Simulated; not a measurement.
## Run report: Bi, geometry relaxation

Bi (2 atoms in the cell), computed with DFT, PBE, all-electron LAPW, scalar-relativistic, no spin polarisation.

It belongs to a series of runs on one base structure; here: diamond relaxed under pressure, LAPW.

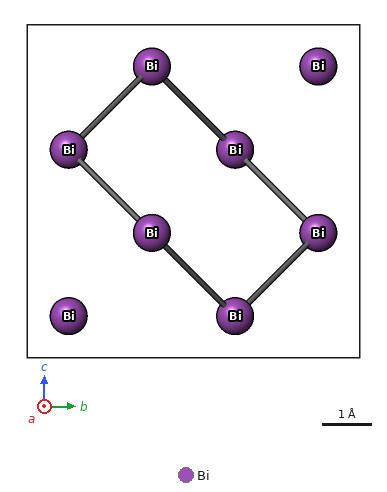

*The input geometry (ball-and-stick view of the cell 4 times as large as that of the calculation, set on its symmetry axes, along the a axis). An atom can appear more than once, as a periodic image.*

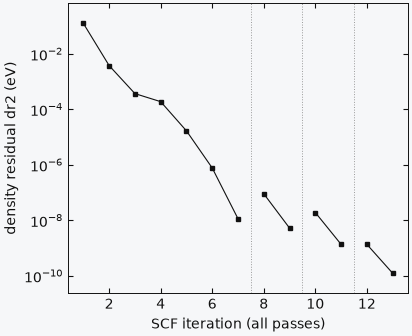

*Convergence of the self-consistent field: density residual dr2 against the SCF iteration. The dotted lines part the SCF passes of the relaxation: geometry steps, rejected trials and re-solves on a re-selected basis.*

The passes take 7, 2, 2 and 2 iterations.

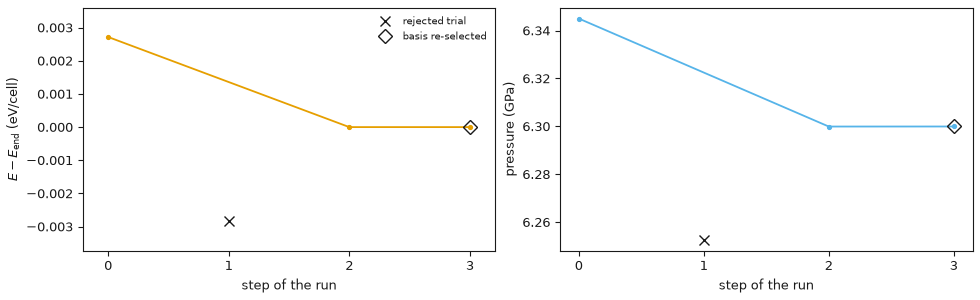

*Progress of the relaxation, step by step (the first geometry is step 0 here and step 1 in the log).*

The atoms keep their places relative to the cell (all moves are under 0.005 Å). Cell: a = b = c 6.918 → 6.920 Å (0.0 %). Volume +0.1 %. The space group stays Fd-3m (No. 227). After 2 geometry steps the energy has fallen by 2.7 meV per cell of the calculation. All forces vanish by symmetry, so only the cell relaxes. Pressure: 6.35 GPa at the start and 6.30 GPa at the end. The line search rejected the trial step at point 1 (counted from 0) and went back. A last SCF at the same geometry on a re-selected plane-wave basis shifts the energy by next to nothing (0.0 meV per cell of the calculation).

The input that produced these results follows, with the program's output.

### Input
```yaml
crystal:
  lattice:
    - [0.0, 3.4589943648, 3.4589943648]
    - [3.4589943648, 0.0, 3.4589943648]
    - [3.4589943648, 3.4589943648, 0.0]
  atoms:
    - { symbol: Bi, position: [-0.125, -0.125, -0.125] }
    - { symbol: Bi, position: [0.125, 0.125, 0.125] }
kpoints:
  mp_grid: { grid: [10, 10, 10] }
scf:
  occupations: { method: fermi_dirac, width: 0.08 }
hamiltonian:
  xc: pbe
  pseudopotentials: { kind: all_electron, lapw: { basis_error: 0.0005 } }
output:
  forces: true
  stress: true
  eigenvalues: true
relax:
  f_tol: 0.005
  max_steps: 12
  cell: { p_target: 6.3, stress_tol: 0.03 }
```

Launched with:
```bash
dft run input.yaml --threads 1 --pin off --max-ram 3584MiB --backend cpu --events-out ev --progress --plain --runs-dir out
```

### The program's output
```
The last accepted step is kept in [file] (removed where the run ends without a failure and the disk answers)
LAPW: plane waves up to 8.308 Å⁻¹, error target 5.0e-4 eV per atom; small_component_spin mean_spin; Bi in spheres of 1.453 Å, 37 of its electrons in bands, Dirac shells [] (how accurate: hamiltonian.pseudopotentials.lapw.basis_error, Limitations)
Engine: dft, aarch64-unknown-linux-gnu
Pseudopotentials: kind: all_electron
Pseudopotential: Bi, LAPW, valence charge 37, lapw/all_electron/scalar/gaussian/Bi, Koelling and Harmon's equation, gaussian nucleus
Functional definition: PBE
  parameter kappa = 0.804
  parameter beta = 0.06672455060314922
  exchange = pbe_x(kappa = kappa, mu = beta*pi^2/3)
  correlation = pbe_c(beta = beta)
Crystal: 2 atoms, lattice volume = 82.771 Å³
Basis set: ecut = 262.99498546925787 eV, 821 PW (Γ), exchange–correlation at level 2
Bands: 45, of which v1, the nominal top of the filled ones, is band 37 counted from 1 (36 counted from 0)
Symmetry: 48 space group operations
Space group: Fd-3m (ITA 227), of the structure as read, at distance tolerance 4.4e-5 Å
k-points: 47 of 1000
Non-local potential: Bi, projectors of the file, none
Initial density: superposition of atomic densities (chi_scale 0.1, normalization cell)
Initial wavefunctions: plane waves of lowest kinetic energy (no species holds an atomic orbital)
Functional: x = pbe(κ = 0.804, μ = 0.2195149727645171), c = pbe(β = 0.06672455060314922)
iter 1 solved again at ethr=1.69e-4 eV; its pass at ethr=1.00e-1 eV (dr2=1.25e-1 eV) is discarded
SCF iter   1: F=—  HF=-1171411.360431 eV  |F-HF|=—  |Δ(HF+E_count)|=         —  Δρ=1.04e-2  dr2=1.26e-1  ethr=1.69e-4  ⟨swp⟩=3.0  Hψ=13051  notcnv=0
preconditioner: auto → LDOS  [metal: Δε(μ)=0.063 eV  Ē_g=22.751 eV  σ=0.080 eV  W_gap=0.20  n_scr=26 (ndim 8)  ℏωp=22.4 eV  f_vac=0.316  D(μ)=1.18/eV (n_scr^D=8)  β→1.0]
iter 2 solved again at ethr=5.13e-6 eV; its pass at ethr=1.69e-4 eV (dr2=3.80e-3 eV) is discarded
SCF iter   2: F=—  HF=-1171411.338412 eV  |F-HF|=—  |Δ(HF+E_count)|=   2.20e-2  Δρ=1.74e-3  dr2=3.79e-3  ethr=5.13e-6  ⟨swp⟩=2.0  Hψ=10481  notcnv=0
SCF iter   3: F=—  HF=-1171411.338864 eV  |F-HF|=—  |Δ(HF+E_count)|=         —  Δρ=4.31e-4  dr2=3.71e-4  ethr=5.12e-6  ⟨swp⟩=3.0  Hψ=6220  notcnv=0
the basis was enlarged: its passes take 100.1 KiB over the memory plan, 1 of 1 planned eigensolver slots
SCF iter   4: F=—  HF=-1171411.336601 eV  |F-HF|=—  |Δ(HF+E_count)|=   2.26e-3  Δρ=3.19e-4  dr2=1.90e-4  ethr=5.02e-7  ⟨swp⟩=2.1  Hψ=6086  notcnv=0
SCF iter   5: F=—  HF=-1171411.336552 eV  |F-HF|=—  |Δ(HF+E_count)|=   4.89e-5  Δρ=9.22e-5  dr2=1.68e-5  ethr=2.56e-7  ⟨swp⟩=3.0  Hψ=6228  notcnv=0
SCF iter   6: F=—  HF=-1171411.336555 eV  |F-HF|=—  |Δ(HF+E_count)|=   2.58e-6  Δρ=2.76e-5  dr2=7.70e-7  ethr=2.27e-8  ⟨swp⟩=3.0  Hψ=6248  notcnv=0
SCF iter   7: F=-1171411.336556 eV  HF=-1171411.336556 eV  |F-HF|=5.05e-8  |Δ(HF+E_count)|=   1.80e-6  Δρ=3.92e-6  dr2=1.14e-8  ethr=1.04e-9  ⟨swp⟩=3.0  Hψ=6332  notcnv=0
SCF 1 converged in 7 iterations: F = -1171411.336556 eV  dr2 = 1.14e-8
relax step   1: F+E_penalty+E_count = -1171411.33655638 eV  Δ(F+E_penalty+E_count) = +0.000e0 eV  max|allowed force component| = 1.966e-17 eV/Å  Δτ_max = 0.0000 Å  P = +6.345 GPa  Ω = 82.771 Å³  (7 SCF iters, accepted)
Crystal: 2 atoms, lattice volume = 82.913 Å³
Basis set: ecut = 262.6961095484436 eV, 821 PW (Γ), exchange–correlation at level 2
Initial density: handed on by an earlier stage of this run
Initial wavefunctions: those handed on with the density
iter 1 solved again at ethr=9.23e-11 eV; its pass at ethr=1.00e-1 eV (dr2=6.83e-8 eV) is discarded
SCF iter   1: F=—  HF=-1171411.342111 eV  |F-HF|=—  |Δ(HF+E_count)|=         —  Δρ=1.23e-5  dr2=9.06e-8  ethr=9.23e-11  ⟨swp⟩=5.7  Hψ=11906  notcnv=0
preconditioner: auto → LDOS  [metal: Δε(μ)=0.048 eV  Ē_g=22.704 eV  σ=0.080 eV  W_gap=0.15  n_scr=26 (ndim 8)  ℏωp=22.3 eV  f_vac=0.338  D(μ)=1.20/eV (n_scr^D=8)  β→1.0]
iter 2 solved again at ethr=7.10e-12 eV; its pass at ethr=9.23e-11 eV (dr2=5.25e-9 eV) is discarded
SCF iter   2: F=-1171411.342111 eV  HF=-1171411.342111 eV  |F-HF|=2.79e-9  |Δ(HF+E_count)|=   9.41e-8  Δρ=2.05e-6  dr2=5.25e-9  ethr=7.10e-12  ⟨swp⟩=2.0  Hψ=10627  notcnv=0
SCF 2 converged in 2 iterations: F = -1171411.342111 eV  dr2 = 5.25e-9
relax step   2: F+E_penalty+E_count = -1171411.34211132 eV  Δ(F+E_penalty+E_count) = -5.555e-3 eV  max|allowed force component| = 3.701e-17 eV/Å  Δτ_max = 0.0000 Å  P = +6.253 GPa  Ω = 82.913 Å³  (2 SCF iters, rejected (line search))
Crystal: 2 atoms, lattice volume = 82.840 Å³
Basis set: ecut = 262.8492879457051 eV, 821 PW (Γ), exchange–correlation at level 2
iter 1 solved again at ethr=3.21e-11 eV; its pass at ethr=1.00e-1 eV (dr2=2.37e-8 eV) is discarded
SCF iter   1: F=—  HF=-1171411.339273 eV  |F-HF|=—  |Δ(HF+E_count)|=         —  Δρ=5.43e-6  dr2=1.91e-8  ethr=3.21e-11  ⟨swp⟩=5.7  Hψ=11786  notcnv=0
preconditioner: auto → LDOS  [metal: Δε(μ)=0.047 eV  Ē_g=22.707 eV  σ=0.080 eV  W_gap=0.14  n_scr=26 (ndim 8)  ℏωp=22.3 eV  f_vac=0.338  D(μ)=1.20/eV (n_scr^D=8)  β→1.0]
iter 2 solved again at ethr=1.83e-12 eV; its pass at ethr=2.59e-11 eV (dr2=1.36e-9 eV) is discarded
SCF iter   2: F=-1171411.339273 eV  HF=-1171411.339273 eV  |F-HF|=4.66e-10  |Δ(HF+E_count)|=   1.12e-8  Δρ=8.64e-7  dr2=1.36e-9  ethr=2.91e-12 (applied; sched 1.83e-12)  ⟨swp⟩=2.0  Hψ=10406  notcnv=0
SCF 3 converged in 2 iterations: F = -1171411.339273 eV  dr2 = 1.36e-9
relax step   3: F+E_penalty+E_count = -1171411.33927255 eV  Δ(F+E_penalty+E_count) = -2.716e-3 eV  max|allowed force component| = 6.476e-17 eV/Å  Δτ_max = 0.0000 Å  P = +6.300 GPa  Ω = 82.840 Å³  (2 SCF iters, accepted)
iter 1 solved again at ethr=1.84e-12 eV; its pass at ethr=1.00e-1 eV (dr2=1.36e-9 eV) is discarded
SCF iter   1: F=—  HF=-1171411.339273 eV  |F-HF|=—  |Δ(HF+E_count)|=         —  Δρ=8.45e-7  dr2=1.36e-9  ethr=3.47e-12 (applied; sched 1.84e-12)  ⟨swp⟩=3.7  Hψ=10139  notcnv=0
iter 2 solved again at ethr=1.00e-12 eV; its pass at ethr=1.84e-12 eV (dr2=1.24e-10 eV) is discarded
SCF iter   2: F=-1171411.339273 eV  HF=-1171411.339273 eV  |F-HF|=1.86e-9  |Δ(HF+E_count)|=  4.66e-10  Δρ=2.62e-7  dr2=1.24e-10  ethr=2.91e-12 (applied; sched 1.00e-12)  ⟨swp⟩=2.0  Hψ=10533  notcnv=0
SCF 4 converged in 2 iterations: F = -1171411.339273 eV  dr2 = 1.24e-10
relax step   4: F+E_penalty+E_count = -1171411.33927257 eV  Δ(F+E_penalty+E_count) = -2.375e-8 eV  max|allowed force component| = 5.320e-17 eV/Å  Δτ_max = 0.0000 Å  P = +6.300 GPa  Ω = 82.840 Å³  stress off target by 5.56e-5 GPa  SCF on the basis re-selected at this cell (its energy is not comparable with the rows above)  (2 SCF iters)
basis re-selected at this cell: Δ(F+E_penalty+E_count) = -2.375e-8 eV, ΔP = +0.000 GPa vs the last step (what re-selecting the basis moved, after the strain that the cell walked since its last selection, with what the two solves' SCF thresholds leave and, on support functions, any second-order correction that the steps lacked; it is no measure of the basis error at this ecutwfc). This SCF's stress stands 5.56e-5 GPa from its target on what of the cell is left free (relax.cell.stress_tol is 3.00e-2 GPa) and its largest allowed force component is 5.32e-17 eV/Å (relax.f_tol is 5.00e-3 eV/Å): within both
SCF converged after 2 iterations
Free energy (F): -1171411.339273 eV
Harris-Foulkes:  -1171411.339273 eV  (|F-HF|=1.86e-9)
Internal energy: -1171411.314290 eV  (E = F + TS)
E sigma→0 (E₀):  -1171411.326781 eV
Entropy (-TS):   -0.024983 eV (-12.491 meV/atom)
Fermi energy:    10.864765 eV
--- Per-component energies (eV) ---
  E_band       = -5568.418802
  E_kinetic    = 1356078.432862
  E_xc         = -21612.022435
  E_electrostatic = -2505877.724717  (all electrons and nuclei)
  E_smearing   = -0.024983  (= −TS)
  E_closure    = 0.000000  (closes the sum)
  E_atoms      = -1171404.213804  (free atoms, spherical and without spin; not in F)
  Σ components = -1171411.339273   (vs F -1171411.339273, Δ=0.00e0)
  Basis errors (estimates in eV, not in F): energy 2.0e-4 per atom: plane waves 1.9e-4 (1.1e-4 summed), levels above the bands 3.2e-43, relativity 2.2e-8, radial functions 1.3e-5, core shells 2.0e-7; eigenvalues (radial functions only) 2.0e-7; not estimated: angular momenta, meshes, grids; target (lapw.basis_error) 5.0e-4; muffin-tin radii Bi 1.453 Å
--- Forces (eV/Å), atoms counted from 1 ---
  atom   1  Bi    -0.00000000    -0.00000000    -0.00000000
  atom   2  Bi     0.00000000     0.00000000     0.00000000
  max |Σ_I F_I| component: 3.24e-17 eV/Å
--- Stress (GPa, compression-positive) ---
        6.299944       0.000000       0.000000
        0.000000       6.299944      -0.000000
        0.000000      -0.000000       6.299944
  P = ⅓ Tr σ = 6.2999 GPa (62.999 kbar)
--- Band table (eV; the first three rows and the last of 47) ---
  k-point 0: bands = ["-142.2653", "-142.2649", "-137.3782", "-137.3782", "-137.3782", "-137.3782", "-137.3782", "-137.3782", "-137.3781", "-137.3781", "-137.3781", "-137.3781", "-137.3781", "-137.3781", "-137.3780", "-137.3780", "-80.5258", "-80.5258", "-80.5258", "-80.5193", "-80.5193", "-80.5193", "-12.1001", "-12.1001", "-12.1001", "-12.0375", "-12.0375", "-11.7769", "-11.7769", "-11.7706", "-11.7706", "-11.7706", "-2.3286", "3.6618", "9.4537", "9.4537", "9.4537", "11.7718", "11.7718", "11.7718", "14.1770", "18.1067", "18.1067", "18.3006", "18.3006"]
  k-point 1: bands = ["-142.2653", "-142.2649", "-137.3782", "-137.3782", "-137.3782", "-137.3782", "-137.3782", "-137.3782", "-137.3781", "-137.3781", "-137.3781", "-137.3781", "-137.3781", "-137.3781", "-137.3780", "-137.3780", "-80.5258", "-80.5258", "-80.5257", "-80.5193", "-80.5192", "-80.5192", "-12.1057", "-12.1057", "-12.0979", "-12.0296", "-12.0296", "-11.7926", "-11.7926", "-11.7738", "-11.7564", "-11.7564", "-2.2550", "3.4431", "9.3180", "9.3180", "9.3242", "11.9112", "11.9551", "11.9551", "14.6621", "17.4676", "17.4676", "17.9707", "19.2198"]
  k-point 2: bands = ["-142.2653", "-142.2649", "-137.3782", "-137.3782", "-137.3782", "-137.3782", "-137.3782", "-137.3782", "-137.3781", "-137.3781", "-137.3781", "-137.3781", "-137.3781", "-137.3781", "-137.3780", "-137.3780", "-80.5259", "-80.5259", "-80.5255", "-80.5195", "-80.5191", "-80.5191", "-12.1161", "-12.1161", "-12.0920", "-12.0136", "-12.0136", "-11.8099", "-11.8099", "-11.7823", "-11.7429", "-11.7429", "-2.0425", "2.8835", "8.9854", "9.0327", "9.0327", "12.3442", "12.3442", "12.5064", "15.5974", "17.1060", "17.1060", "17.6974", "20.4494"]
  k-point 46: bands = ["-142.2651", "-142.2651", "-137.3782", "-137.3782", "-137.3782", "-137.3782", "-137.3782", "-137.3782", "-137.3781", "-137.3781", "-137.3781", "-137.3781", "-137.3781", "-137.3781", "-137.3780", "-137.3780", "-80.5265", "-80.5265", "-80.5225", "-80.5225", "-80.5185", "-80.5185", "-12.1570", "-12.1570", "-11.9784", "-11.9784", "-11.9107", "-11.9107", "-11.8744", "-11.8744", "-11.6968", "-11.6968", "-0.0350", "-0.0350", "7.1984", "7.1984", "11.5588", "11.5588", "14.1231", "14.1231", "17.6926", "17.6926", "19.4089", "19.4089", "21.8963"]
--- Relaxed structure (3 steps of the walk, 2 accepted, 1 SCFs on fresh bases) ---
  F+E_penalty+E_count = -1171411.33927257 eV   max|allowed force component| = 5.320e-17 eV/Å   (the final SCF, on the basis selected at the relaxed cell)
  cell:  # Å, volume = 82.8401 Å³
    - [6.114446439474709e-34, 3.4599528933524804, 3.4599528933524804]
    - [3.4599528933524804, 0.0, 3.4599528933524804]
    - [3.4599528933524804, 3.4599528933524804, 6.114446439474709e-34]
  atoms:
    - { symbol: Bi, position: [-0.125, -0.125, -0.125] }
    - { symbol: Bi, position: [0.125, 0.125, 0.125] }
```

### Trajectory as extended XYZ (Å, eV, eV/Å), 4 frames, from step=1 to step=4
```
2
Lattice="0.0000 3.4590 3.4590 3.4590 0.0000 3.4590 3.4590 3.4590 0.0000" Properties=species:S:1:pos:R:3:forces:R:3 step=1 energy=-1171411.33656 pressure_GPa=6.35
Bi   -0.8647   -0.8647   -0.8647    0.0000   0.0000   0.0000
Bi    0.8647    0.8647    0.8647    0.0000   0.0000   0.0000
2
Lattice="0.0000 3.4610 3.4610 3.4610 0.0000 3.4610 3.4610 3.4610 0.0000" Properties=species:S:1:pos:R:3:forces:R:3 step=2 energy=-1171411.34211 pressure_GPa=6.25 accepted=F
Bi   -0.8652   -0.8652   -0.8652    0.0000   0.0000   0.0000
Bi    0.8652    0.8652    0.8652    0.0000   0.0000   0.0000
2
Lattice="0.0000 3.4600 3.4600 3.4600 0.0000 3.4600 3.4600 3.4600 0.0000" Properties=species:S:1:pos:R:3:forces:R:3 step=3 energy=-1171411.33927 pressure_GPa=6.30
Bi   -0.8650   -0.8650   -0.8650    0.0000   0.0000   0.0000
Bi    0.8650    0.8650    0.8650    0.0000   0.0000   0.0000
2
Lattice="0.0000 3.4600 3.4600 3.4600 0.0000 3.4600 3.4600 3.4600 0.0000" Properties=species:S:1:pos:R:3:forces:R:3 step=4 energy=-1171411.33927 pressure_GPa=6.30
Bi   -0.8650   -0.8650   -0.8650    0.0000   0.0000   0.0000
Bi    0.8650    0.8650    0.8650    0.0000   0.0000   0.0000
```

### Summary

| quantity | value |
| --- | --- |
| outcome | converged |
| space group (tolerance 0.01 Å) | Fd-3m (227) |
| electrons in bands | 74 |
| free energy | −1171411.3393 eV |
| Fermi energy | 10.865 eV |
| pressure | 6.30 GPa |
| final volume | 82.84 Å³ |
| largest force (length of the vector) at the end | under 0.001 eV/Å |
| final cell | a = 4.893 Å, b = 4.893 Å, c = 4.893 Å, α = 60.00°, β = 60.00°, γ = 60.00° |
| hardware | 1 thread of Arm Neoverse V1, 24 GiB of memory available, shared host |
| wall time | 81 s |
| peak memory | 0.48 GiB |

Spin–orbit coupling is left out, which matters for Bi. The cell was relaxed to the target pressure of the input; what is minimised is then the enthalpy E + pV.
